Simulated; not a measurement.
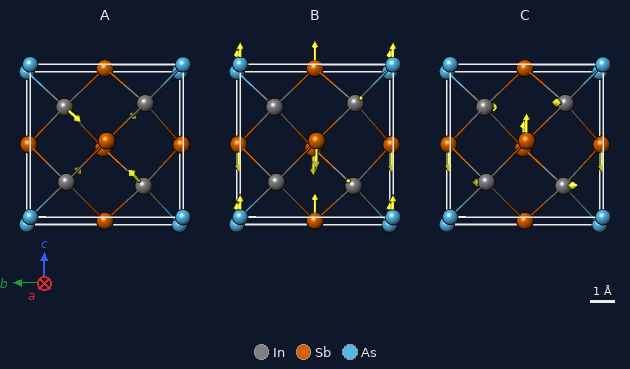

Modes of solid In₄Sb₃As (a generated structure), space group P-43m (No. 215), at the zone centre (one member of each degenerate set). The yellow arrows give the relative displacements of the atoms. The picture is a ball-and-stick view of the cell of the calculation, seen from a free direction.

The calculation used an electronic-structure code, DFT PBE, scalar-relativistic, plane waves, PAW.

The frequencies depend somewhat on the k-mesh and the smearing.

Q: Give the symmetry species and the selection rules of each.

A: A is A₁, Raman-active by symmetry (141 cm⁻¹). B is T₂, infrared- and Raman-active by symmetry (141 cm⁻¹). C is T₁, silent by symmetry (neither infrared- nor Raman-active) (162 cm⁻¹). In a metal the free carriers screen the infrared response.

Cost: the PBE phonon run behind this took 5.1 min of wall time on 4 threads of Intel Xeon 6975P-C (Granite Rapids), with a peak memory of 5.8 GiB. The host was shared with other jobs. The program was a development build.
